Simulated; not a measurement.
Geometry relaxation, with input and output: Ta (part 1 of 2)

Ta (P6₃/mmc, 2 atoms in the cell), computed with DFT, PBEsol, PAW with the program's default frozen-core files, scalar-relativistic, no spin polarisation.

Its volume is 0.70 times that of the source entry. It belongs to a series of runs on one base structure; here: shape and atoms relaxed at 0.7 of the volume. Figures and captions count atoms from 1; the log counts them from 0 in places.

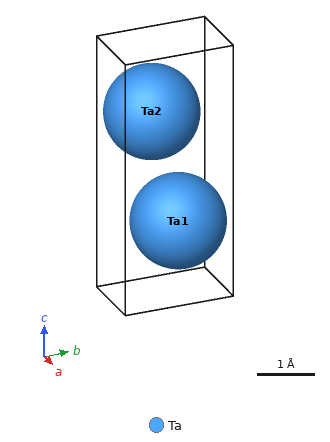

**Figure 1.** The starting structure (spheres-only view of the cell of the calculation, seen slightly off an axis; atoms are numbered from 1 in the order of the input). An atom can appear more than once, as a periodic image.

**Key numbers**

```json
{"quantity": "outcome", "value": "converged"}
{"quantity": "space group (tolerance 0.01 Å)", "value": "P6₃/mmc (194)"}
{"quantity": "electrons treated", "value": "26"}
{"quantity": "free energy", "value": "−19608.9355 eV"}
{"quantity": "Fermi energy", "value": "27.770 eV"}
{"quantity": "pressure", "value": "136.35 GPa"}
{"quantity": "final volume", "value": "25.39 Å³"}
{"quantity": "largest force (length of the vector) at the end", "value": "under 0.001 eV/Å"}
{"quantity": "final cell", "value": "a = 2.561 Å, b = 2.561 Å, c = 4.468 Å, α = 90.00°, β = 90.00°, γ = 120.00°"}
{"quantity": "hardware", "value": "1 thread of Arm Neoverse V2, 24 GiB of memory available, shared host"}
{"quantity": "wall time", "value": "13 s"}
{"quantity": "peak memory", "value": "0.35 GiB"}
```

**Remarks**

Spin–orbit coupling is left out, which matters for Ta. The cell is under a pressure of 136 GPa at this level, so it is not at its volume of zero pressure.

**Input file**
```yaml
crystal:
  lattice:
    - [2.5466099698, 0.0, 0.0]
    - [-1.2733049849, 2.2054289274, 0.0]
    - [0.0, 0.0, 4.520038499]
  atoms:
    - { symbol: Ta, position: [0.3333333333, 0.6666666667, 0.25] }
    - { symbol: Ta, position: [0.6666666667, 0.3333333333, 0.75] }
kpoints:
  mp_grid: { grid: [17, 17, 9] }
scf:
  occupations: { method: fermi_dirac, width: 0.1 }
hamiltonian:
  xc: pbesol
  pseudopotentials: { kind: paw }
output:
  forces: true
  stress: true
  write_density: true
  write_potential: true
  elf: true
  volumetric_format: npy
relax:
  f_tol: 0.005
  max_steps: 30
  cell: { stress_tol: 0.21, fix: [volume] }
```

Launch command:
```bash
dft run input.yaml --threads 1 --pin off --max-ram 2048MiB --backend cpu --events-out ev --progress --plain --runs-dir out
```

**Output**
```
Engine: dft, aarch64-unknown-linux-gnu
Pseudopotentials: kind: paw
Pseudopotential: Ta, paw, valence charge 13, recommended cutoff 420 eV (normal), Ta.paw
Functional definition: PBEsol
  exchange = pbesol_x
  correlation = pbesol_c
Crystal: 2 atoms, lattice volume = 25.386 Å³
Basis set: ecut = 420 eV, 513 PW (Γ), exchange–correlation on 36×36×64 points (8 copies of the dense FFT grid, shifted against one another)
Bands: 17, of which v1, the nominal top of the filled ones, is band 13 counted from 1 (12 counted from 0)
Symmetry: 24 space group operations
Space group: P63/mmc (ITA 194), of the structure as read, at distance tolerance 2.9e-5 Å
k-points: 165 of 2601
Non-local potential: Ta, projectors of the file, l = 0: 3, l = 1: 2, l = 2: 2, l = 3: 1
PAW form: soft (Blöchl's): semilocal exchange-correlation on the pseudo side does not see the compensation charge
PAW frozen core: Ta, regenerated for the run's functional, and the local potential with it (the file was generated under x = pbe(κ = 0.804, μ = 0.2195149727645171), c = pbe(β = 0.06672455060314922))
PAW one-centre angular grid: Ta, 590 points (default); XC on 64 Gauss nodes
Initial density: superposition of atomic densities (neutral atoms: chi_scale 0, normalization atom), corrected by the library's trained network
Initial wavefunctions: pseudopotential atomic-orbital guess
Functional: x = pbesol(κ = 0.804, μ = 0.12345679012345678), c = pbesol(β = 0.046)
SCF iter   1: F=—  HF=-19608.942687 eV  |F-HF|=—  |Δ(HF+E_count)|=         —  Δρ=1.53e-2  dr2=4.14e-2  ethr=1.77e-3  ⟨swp⟩=5.2  Hψ=13292  notcnv=0
preconditioner: auto → none  [metal: Δε(μ)=0.005 eV  Ē_g=6.553 eV  σ=0.100 eV  W_gap=0.01  n_scr=2 (ndim 8)  ℏωp=23.3 eV  f_vac=0.000  D(μ)=1.64/eV (n_scr^D=22)  sad-step TF]
SCF iter   2: F=—  HF=-19608.933837 eV  |F-HF|=—  |Δ(HF+E_count)|=   8.85e-3  Δρ=9.51e-3  dr2=1.67e-2  ethr=1.59e-4  ⟨swp⟩=1.0  Hψ=4125  notcnv=0
SCF iter   3: F=—  HF=-19608.928264 eV  |F-HF|=—  |Δ(HF+E_count)|=   5.57e-3  Δρ=4.64e-4  dr2=1.87e-5  ethr=6.44e-5  ⟨swp⟩=2.1  Hψ=3459  notcnv=0
SCF iter   4: F=—  HF=-19608.928275 eV  |F-HF|=—  |Δ(HF+E_count)|=   1.14e-5  Δρ=1.44e-4  dr2=3.91e-6  ethr=7.21e-8  ⟨swp⟩=2.1  Hψ=5100  notcnv=0
iter 5 did not close the SCF: its close was put off for the readings that it lacked (scf_convergence_deferred on its scf_iter line)
SCF iter   5: F=-19608.928273 eV  HF=-19608.928273 eV  |F-HF|=2.73e-8  |Δ(HF+E_count)|=   1.81e-6  Δρ=2.70e-5  dr2=6.29e-8  ethr=1.50e-8  ⟨swp⟩=2.0  Hψ=4577  notcnv=0
SCF iter   6: F=-19608.928273 eV  HF=-19608.928273 eV  |F-HF|=3.27e-11  |Δ(HF+E_count)|=   1.23e-8  Δρ=2.53e-6  dr2=3.91e-10  ethr=2.42e-10  ⟨swp⟩=5.7  Hψ=16993  notcnv=0
SCF 1 converged in 6 iterations: F = -19608.928273 eV  dr2 = 3.91e-10
  greatest PAW one-centre occupation: 1.000 electrons in one spin orbital (limit 2), on the Ta atom at site 1 (counted from 0), in its partial waves of l = 0
relax step   1: F+E_penalty+E_count = -19608.92827305 eV  Δ(F+E_penalty+E_count) = +0.000e0 eV  max|allowed force component| = 7.864e-17 eV/Å  Δτ_max = 0.0000 Å  P = +136.842 GPa  Ω = 25.386 Å³  fix = [volume]  reactions: volume +136.842 GPa  (6 SCF iters, dr2 threshold 1.00e-7 eV, accepted)
Initial density: handed on by an earlier stage of this run
Initial wavefunctions: those handed on with the density
iter 1 solved again at ethr=1.45e-5 eV; its pass at ethr=3.10e-3 eV (dr2=3.76e-3 eV) is discarded
SCF iter   1: F=—  HF=-19608.936536 eV  |F-HF|=—  |Δ(HF+E_count)|=         —  Δρ=3.90e-3  dr2=3.77e-3  ethr=1.45e-5  ⟨swp⟩=1.1  Hψ=17909  notcnv=0
preconditioner: auto → none  [metal: Δε(μ)=0.007 eV  Ē_g=6.544 eV  σ=0.100 eV  W_gap=0.02  n_scr=2 (ndim 8)  ℏωp=23.3 eV  f_vac=0.000  D(μ)=1.75/eV (n_scr^D=22)]
SCF iter   2: F=—  HF=-19608.935064 eV  |F-HF|=—  |Δ(HF+E_count)|=   1.47e-3  Δρ=1.04e-3  dr2=1.92e-4  ethr=1.45e-5  ⟨swp⟩=2.4  Hψ=4094  notcnv=0
SCF iter   3: F=—  HF=-19608.935007 eV  |F-HF|=—  |Δ(HF+E_count)|=   5.64e-5  Δρ=2.12e-4  dr2=2.95e-6  ethr=7.40e-7  ⟨swp⟩=2.3  Hψ=3749  notcnv=0
iter 4 did not close the SCF: its close was put off for the readings that it lacked (scf_convergence_deferred on its scf_iter line)
SCF iter   4: F=-19608.935007 eV  HF=-19608.935007 eV  |F-HF|=7.32e-9  |Δ(HF+E_count)|=   2.66e-7  Δρ=1.22e-5  dr2=1.92e-8  ethr=1.13e-8  ⟨swp⟩=2.0  Hψ=4042  notcnv=0
iter 5 did not close the SCF: its close was put off for the readings that it lacked (scf_convergence_deferred on its scf_iter line)
SCF iter   5: F=-19608.935007 eV  HF=-19608.935007 eV  |F-HF|=1.42e-10  |Δ(HF+E_count)|=   4.52e-9  Δρ=2.01e-6  dr2=3.07e-10  ethr=7.39e-11  ⟨swp⟩=2.5  Hψ=4966  notcnv=0
SCF iter   6: F=-19608.935007 eV  HF=-19608.935007 eV  |F-HF|=3.64e-12  |Δ(HF+E_count)|=  1.82e-10  Δρ=2.84e-7  dr2=1.04e-11  ethr=1.18e-12  ⟨swp⟩=4.5  Hψ=13822  notcnv=0
SCF 2 converged in 6 iterations: F = -19608.935007 eV  dr2 = 1.04e-11
relax step   2: F+E_penalty+E_count = -19608.93500709 eV  Δ(F+E_penalty+E_count) = -6.734e-3 eV  max|allowed force component| = 6.939e-17 eV/Å  Δτ_max = 0.0000 Å  P = +136.254 GPa  Ω = 25.386 Å³  energy of the carried Pulay correction = -1.425e-5 eV  fix = [volume]  reactions: volume +136.254 GPa  (6 SCF iters, dr2 threshold 2.00e-7 eV, accepted)
iter 1 solved again at ethr=4.02e-7 eV; its pass at ethr=3.10e-3 eV (dr2=1.04e-4 eV) is discarded
SCF iter   1: F=—  HF=-19608.935554 eV  |F-HF|=—  |Δ(HF+E_count)|=         —  Δρ=7.76e-4  dr2=1.49e-4  ethr=4.02e-7  ⟨swp⟩=2.1  Hψ=17173  notcnv=0
preconditioner: auto → none  [metal: Δε(μ)=0.003 eV  Ē_g=6.547 eV  σ=0.100 eV  W_gap=0.01  n_scr=2 (ndim 8)  ℏωp=23.3 eV  f_vac=0.000  D(μ)=1.72/eV (n_scr^D=22)]
SCF iter   2: F=—  HF=-19608.935508 eV  |F-HF|=—  |Δ(HF+E_count)|=   4.52e-5  Δρ=2.09e-4  dr2=7.66e-6  ethr=4.02e-7  ⟨swp⟩=2.7  Hψ=4547  notcnv=0
iter 3 did not close the SCF: its close was put off for the readings that it lacked (scf_convergence_deferred on its scf_iter line)
SCF iter   3: F=-19608.935506 eV  HF=-19608.935506 eV  |F-HF|=2.37e-8  |Δ(HF+E_count)|=   2.83e-6  Δρ=4.27e-5  dr2=1.18e-7  ethr=2.95e-8  ⟨swp⟩=2.3  Hψ=3739  notcnv=0
iter 4 did not close the SCF: its close was put off for the readings that it lacked (scf_convergence_deferred on its scf_iter line)
SCF iter   4: F=-19608.935506 eV  HF=-19608.935506 eV  |F-HF|=1.42e-10  |Δ(HF+E_count)|=   1.99e-8  Δρ=1.97e-6  dr2=4.66e-10  ethr=4.55e-10  ⟨swp⟩=2.0  Hψ=3893  notcnv=0
iter 5 did not close the SCF: its close was put off for the readings that it lacked (scf_convergence_deferred on its scf_iter line)
SCF iter   5: F=-19608.935506 eV  HF=-19608.935506 eV  |F-HF|=2.55e-11  |Δ(HF+E_count)|=  1.64e-10  Δρ=2.41e-7  dr2=4.39e-12  ethr=1.79e-12  ⟨swp⟩=2.5  Hψ=4975  notcnv=0
SCF iter   6: F=-19608.935506 eV  HF=-19608.935506 eV  |F-HF|=1.09e-11  |Δ(HF+E_count)|=  1.46e-11  Δρ=4.49e-8  dr2=1.63e-13  ethr=1.00e-12  ⟨swp⟩=4.1  Hψ=11459  notcnv=0
SCF 3 converged in 6 iterations: F = -19608.935506 eV  dr2 = 1.63e-13
relax step   3: F+E_penalty+E_count = -19608.93550560 eV  Δ(F+E_penalty+E_count) = -4.985e-4 eV  max|allowed force component| = 4.626e-18 eV/Å  Δτ_max = 0.0000 Å  P = +136.353 GPa  Ω = 25.386 Å³  energy of the carried Pulay correction = -1.151e-5 eV  fix = [volume]  reactions: volume +136.353 GPa  (6 SCF iters, dr2 threshold 2.00e-7 eV, accepted)
Basis set: ecut = 420 eV, 513 PW (Γ), exchange–correlation on 36×36×60 points (8 copies of the dense FFT grid, shifted against one another)
Initial wavefunctions: pseudopotential atomic-orbital guess (no wavefunctions were taken with the density)
iter 1 solved again at ethr=7.63e-8 eV; its pass at ethr=3.10e-3 eV (dr2=1.98e-5 eV) is discarded
SCF iter   1: F=—  HF=-19608.935528 eV  |F-HF|=—  |Δ(HF+E_count)|=         —  Δρ=2.98e-5  dr2=2.22e-8  ethr=7.63e-8  ⟨swp⟩=3.5  Hψ=20531  notcnv=0
preconditioner: auto → none  [metal: Δε(μ)=0.002 eV  Ē_g=6.547 eV  σ=0.100 eV  W_gap=0.00  n_scr=2 (ndim 8)  ℏωp=23.3 eV  f_vac=0.000  D(μ)=1.72/eV (n_scr^D=22)]
SCF iter   2: F=—  HF=-19608.935535 eV  |F-HF|=—  |Δ(HF+E_count)|=   7.72e-6  Δρ=1.47e-5  dr2=5.17e-9  ethr=8.56e-11  ⟨swp⟩=2.3  Hψ=4970  notcnv=0
iter 3 did not close the SCF: its close was put off for the readings that it lacked (scf_convergence_deferred on its scf_iter line)
SCF iter   3: F=-19608.935535 eV  HF=-19608.935535 eV  |F-HF|=3.64e-12  |Δ(HF+E_count)|=   4.86e-9  Δρ=7.40e-7  dr2=5.41e-11  ethr=1.99e-11  ⟨swp⟩=2.0  Hψ=4932  notcnv=0
iter 4 did not close the SCF: its close was put off for the readings that it lacked (scf_convergence_deferred on its scf_iter line)
SCF iter   4: F=-19608.935535 eV  HF=-19608.935535 eV  |F-HF|=1.09e-11  |Δ(HF+E_count)|=  1.82e-11  Δρ=2.05e-7  dr2=2.75e-12  ethr=1.00e-12  ⟨swp⟩=1.0  Hψ=2805  notcnv=0
iter 5 did not close the SCF: its close was put off for the readings that it lacked (scf_convergence_deferred on its scf_iter line)
SCF iter   5: F=-19608.935535 eV  HF=-19608.935535 eV  |F-HF|=3.64e-12  |Δ(HF+E_count)|=  1.46e-11  Δρ=1.39e-8  dr2=3.10e-14  ethr=1.00e-12  ⟨swp⟩=1.0  Hψ=2805  notcnv=0
iter 6 did not close the SCF: its close was put off for the readings that it lacked (scf_convergence_deferred on its scf_iter line)
SCF iter   6: F=-19608.935535 eV  HF=-19608.935535 eV  |F-HF|=3.64e-12  |Δ(HF+E_count)|=  7.28e-12  Δρ=3.47e-9  dr2=1.99e-15  ethr=1.00e-12  ⟨swp⟩=1.0  Hψ=2805  notcnv=0
SCF iter   7: F=-19608.935535 eV  HF=-19608.935535 eV  |F-HF|=7.28e-12  |Δ(HF+E_count)|=    0.00e0  Δρ=8.52e-10  dr2=9.24e-17  ethr=1.00e-12  ⟨swp⟩=2.9  Hψ=8958  notcnv=0
SCF 4 converged in 7 iterations: F = -19608.935535 eV  dr2 = 9.24e-17
relax step   4: F+E_penalty+E_count = -19608.93553538 eV  Δ(F+E_penalty+E_count) = -2.978e-5 eV  max|allowed force component| = 4.626e-18 eV/Å  Δτ_max = 0.0000 Å  P = +136.353 GPa  Ω = 25.386 Å³  fix = [volume]  reactions: volume +136.353 GPa  stress off target by 1.39e-1 GPa on what of the cell is left free  SCF on the basis re-selected at this cell (its energy is not comparable with the rows above)  (7 SCF iters)
```

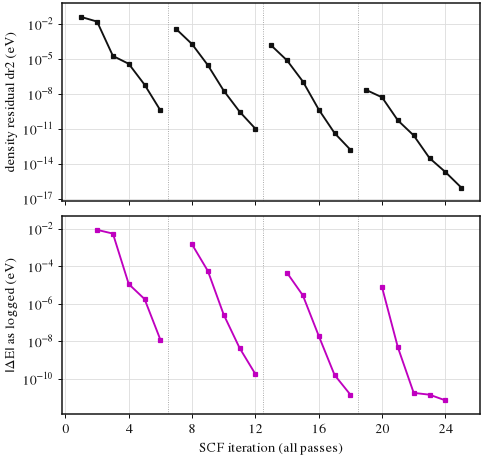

**Figure 2.** Convergence of the self-consistent field: density residual dr2 and size of the energy change against the SCF iteration. The dotted lines part the SCF passes of the relaxation: geometry steps, rejected trials and re-solves on a re-selected basis. The passes take 6, 6, 6 and 7 iterations.

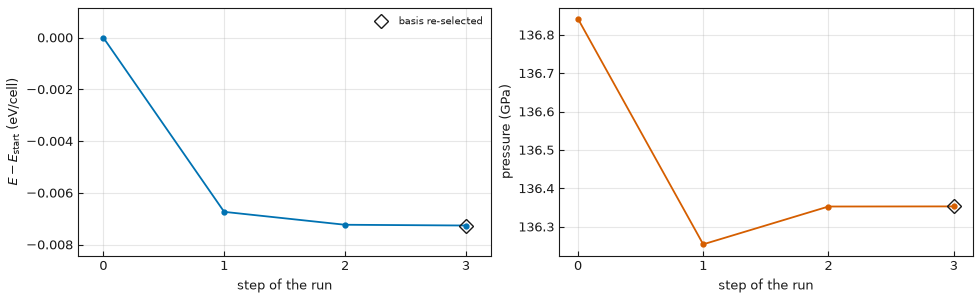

**Figure 3.** Progress of the relaxation, step by step (the first geometry is step 0 here and step 1 in the log).
